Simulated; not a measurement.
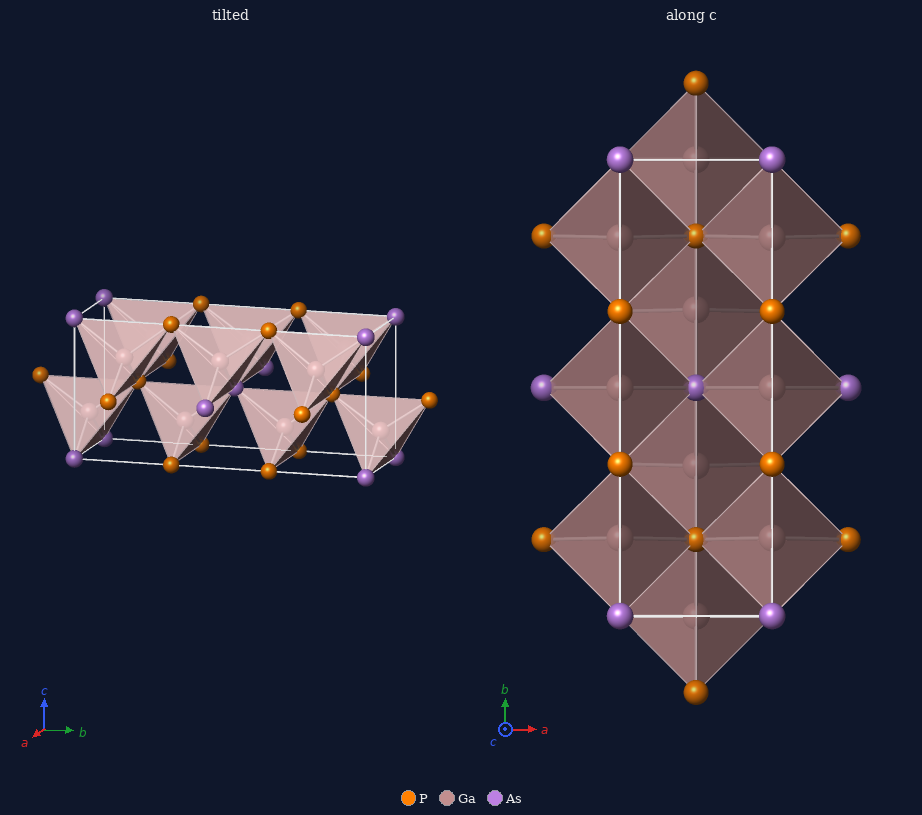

The structure above is drawn in polyhedral style and viewed slightly off an axis and along the c axis. Thin lines show the conventional unit cell, with boundary atoms drawn in all their periodic places. Some atoms of the next cells are drawn as well.

Ga₃AsP₂, space group Imm2 (No. 44), a = 3.904 Å, b = 11.712 Å, c = 5.522 Å, α = 90.00°, β = 90.00°, γ = 90.00°. Source of the structure: a structure type filled with these elements by a generator (whether the compound takes this form wasn't checked). Earlier steps of the study, as a rule a relaxation of our own, may have changed the cell and positions, so they can lie some per cent off the listed ones. It was the input of a calculation with the program.

This one geometry was computed with an electronic-structure code (DFT, plane waves, PAW) at five levels of theory: r2SCAN, PBE with spin-orbit coupling, PBE, HSE06 and PBE0. It was relaxed beforehand with r2SCAN.

Q: Which level gives the highest pressure at this volume, and what does that say about its equilibrium volume?

A: Highest: PBE with spin-orbit coupling (2.6 GPa) and PBE (2.6 GPa), which points to the largest equilibrium volume. Lowest, with the smallest volume: r2SCAN (0.0 GPa) and PBE0 (0.5 GPa). Levels within 0.5 GPa of each other can't be told apart.

Q: How does the band gap change with the level of theory?

A: PBE with spin-orbit coupling: a gap of 1.27 eV, direct; PBE: a gap of 1.31 eV, direct; r2SCAN: a gap of 1.75 eV, indirect; HSE06: a gap of 2.15 eV, indirect; PBE0: a gap of 2.82 eV, indirect.

Q: Collect the results in a table.

A:
| level | cutoff (eV) | k-mesh of the run's cell | gap (eV) | pressure (GPa) |
| --- | --- | --- | --- | --- |
| r2SCAN | 500 | 8×8×8 | 1.75 | 0.0 |
| PBE with spin-orbit coupling | 420 | 8×8×8 | 1.27 | 2.6 |
| PBE | 420 | 8×8×8 | 1.31 | 2.6 |
| HSE06 | 420 | 4×4×4 | 2.15 | 0.7 |
| PBE0 | 420 | 4×4×4 | 2.82 | 0.5 |

Gaps are taken on the k-mesh, the band path or extra points of each run.

Cost: 5 timed runs behind this (inputs of 6 atoms) took 12 s to 1.8 min of wall time each (median 58 s), on 4 threads of Intel Xeon Platinum 8488C (Sapphire Rapids). Of these: PBE band structure, 12 s; r2SCAN single point, 16 s; HSE06 single point, 99 s; PBE0 single point, 1.8 min. Launch command: `dft run input.yaml --threads 4 --pin off --max-ram 6451MiB --backend cpu --events-out ev --progress --plain --runs-dir out`. The times give a sense of scale, and aren't a controlled comparison. The hosts were shared, and the program was a development build.
